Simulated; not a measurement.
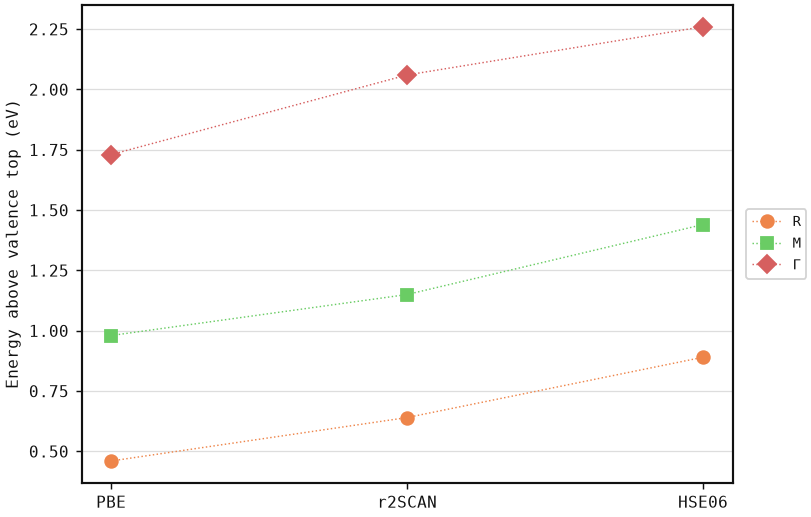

Lowest conduction level at each named k point, counted from the valence-band top at R, by several methods on one cell of cubic perovskite-type RbSnBr3, space group Pm-3m, 5 atoms in the cell, relaxed with r2SCAN; cubic a = 5.820 Å. All runs are without spin-orbit coupling and carry no moments.

### Does HSE06 shift these levels rigidly from PBE?

The shifts are +0.43 eV at R, +0.46 eV at M and +0.53 eV at Γ, and at points that aren't plotted +0.49 eV (X): over the named points that both runs hold, a spread of 0.10 eV on a mean of 0.48 eV, so one shift describes them only roughly.

### How do the methods rank at R?

From low to high: PBE 0.46, r2SCAN 0.64, HSE06 0.89 eV.

### Do the methods agree on which of these conduction levels is lowest?

Yes: all put it at R.

```
method  program  R (eV)  M (eV)  Γ (eV)
   PBE  unnamed    0.46    0.98    1.73
r2SCAN  unnamed    0.64    1.15    2.06
 HSE06  unnamed    0.89    1.44    2.26
```

Settings. PBE: built-in PAW set, 4×4×4 k mesh, 420 eV cutoff, Fermi-Dirac smearing of 0.02 eV. r2SCAN: built-in PAW set, 4×4×4 k mesh, 500 eV cutoff, fixed occupations. HSE06: built-in PAW set, 4×4×4 k mesh, 420 eV cutoff, fixed occupations.

Spin-orbit coupling is left out, which matters for Sn and Br. The cell was built by a generator and needn't be a form met in nature. LDA, GGA and most meta-GGA functionals understate gaps. r2SCAN and HSE06: the PAW data sets were made with another functional.

Wall times with 5 atoms in the input: PBE single point, 4.8 s; r2SCAN single point, 12 s; HSE06 single point, 4 min. They ran on 2 threads of Arm Neoverse N1. Launch command: `dft run input.yaml --threads 2 --pin off --max-ram 2211MiB --backend cpu --events-out ev --progress --plain --runs-dir out`. This isn't a like-for-like benchmark. The hosts were shared, so the times are rough. The program was a development build.
